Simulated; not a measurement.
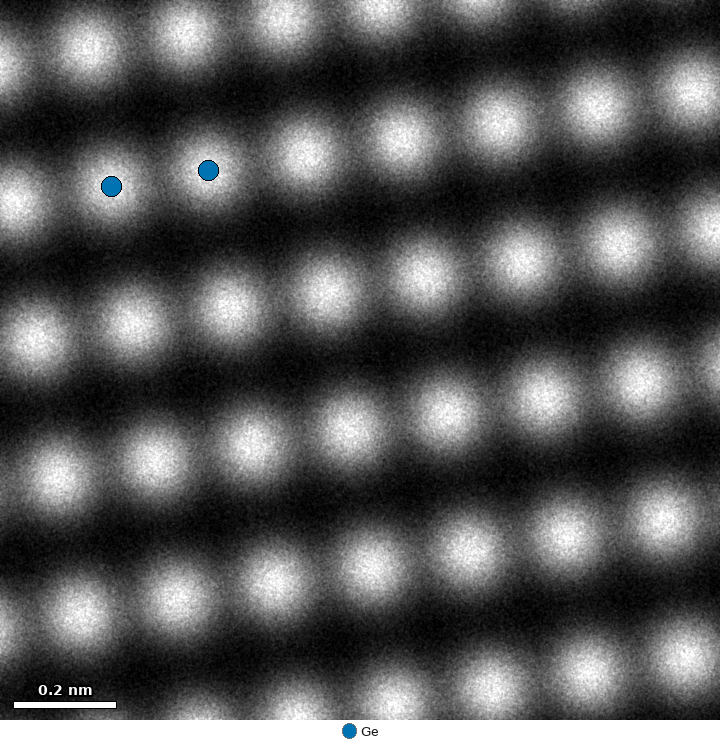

Dark-field STEM-like image of Ge (Pm-3m, No. 221) along [110]. Simulation: incoherent imaging, intensity Z^1.6 per atom, probe width 1.25 Å, thin sample. The probe carries 25 % of its weight in a tail 2.5 times as wide. Shot noise was added. Atomic positions: the geometry relaxed with the program, DFT, RPBE, plane waves (420 eV) with PAW, scalar-relativistic; the starting structure was generated, so it need not be a known form of this composition.

Coloured dots in one corner mark the columns of the model.

Interpret the image.

Answer. The columns repeat on a rectangular net of 1.94 × 2.74 Å (plane group p2mm). All columns are alike (Ge). The shortest distance between visible columns is 1.94 Å in projection. Along the beam the structure repeats every 3.87 Å (by the cell; the image doesn't show it).

The RPBE relaxation behind this took 1.8 s of wall time on 2 threads of Arm Neoverse V1. The host was shared with other jobs. The program was a development build.
